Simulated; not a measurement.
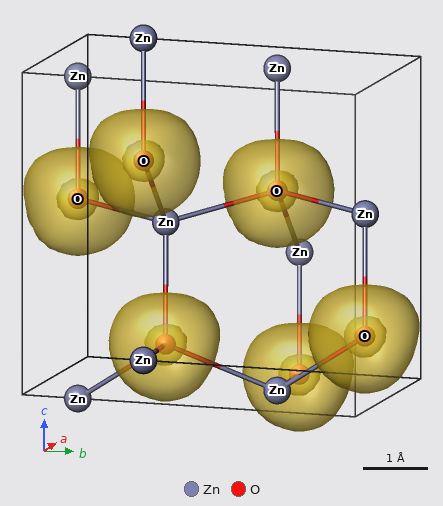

*ZnO. Isosurface of the ELF at 0.65 (yellow), seen at an oblique angle. Core shells and regions of very low density are left out. Sticks mark near contacts.*

Space group Cmc2₁; a generated structure, not necessarily the stable one.

Method: DFT HSE06, scalar-relativistic, plane waves, PAW.

Core electrons are frozen (PAW), and the valence fields are smoothed inside the atomic spheres.

Q: Describe the localisation domains.

A: The surface consists of four regions wrapped around O (the valence shell of each), counted in one cell of 8 atoms. Regions shared between cells count once. Along the contacts the grid gives the following. Zn–O (1.97 Å): the ELF peaks at about 0.85 in the valence shell of O, 0.6 Å from its nucleus, and is about 0.25 at the midpoint; no localised pair shows between them.

Q: Does the calculation give a band gap?

A: It is gapped, with a Kohn–Sham gap of 2.5 eV on the k-point mesh, an upper bound to the gap of this method.

The HSE06 single point behind this (8 atoms in its input) took 9.3 s of wall time on 4 threads of Intel Xeon 6975P-C (Granite Rapids), with a peak memory of 1.4 GiB. The host was shared with other jobs. The program was a development build.
